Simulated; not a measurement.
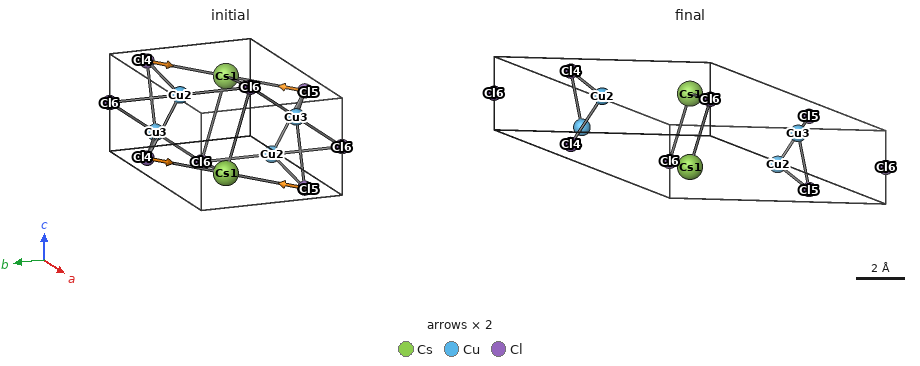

The structure of crystalline CsCu₂Cl₃ (built on the CeAl2Cu3-65 type type) before (left) and after (right) a relaxation, at one scale. The orange arrows give the displacements (the part carried along by the change of the cell is left out), magnified 2 times.

A ball-and-stick model of the cell of the calculation, seen from a free direction.

Computed with an electronic-structure code, DFT, PBEsol, plane waves, PAW. (plane-wave cutoff 420 eV; k-point mesh 4 × 4 × 4; occupations fermi dirac; smearing width 0.03 eV; no spin polarisation; cell and atoms relaxed; force threshold 0.01 eV/Å; at most 120 steps)

> What changed between the two?

After 28 accepted moves (32 points after the start) the energy has fallen by 538 meV per atom. Largest force component: 1.6 eV/Å at the start, 0.00081 eV/Å at the end. Pressure: −4.42 GPa at the start and −0.01 GPa at the end. At 4 points the geometry stayed and the basis and grid were re-selected for the new cell (energy shift of 6.4 meV per atom at most each time). The largest moves relative to the cell, 0.61 Å, are those of Cl4 and Cl5. Cl4 goes along [1 −1 0]. Cu and Cs stay in place. The volume changes by +5.7 %, with a = b 6.063 → 9.142 Å (+50.8 %), c 4.865 → 3.665 Å (−24.7 %), γ 118.2° → 147.1°. Some distances before and after: Cs1–Cl4 3.527 → 5.334 Å, Cu2–Cl6 3.032 → 4.571 Å, Cs1–Cl6 3.950 → 3.174 Å, Cs1–Cl4 (another image) 3.534 → 4.302 Å. Near contacts open: Cs1–Cl4 (3.53 → 5.33 Å), Cs1–Cl5 (3.53 → 5.33 Å). Among the angles between lasting bonds that change: Cs1–Cl6–Cs1 104.0° → 109.5°, Cl6–Cs1–Cl6 76.0° → 70.5°, Cs1–Cl6–Cs1 76.0° → 70.5°. The space group stays Cmmm (No. 65). The run took 2.5 min on 2 threads of Arm Neoverse V1 (shared host), peak memory 0.55 GiB.
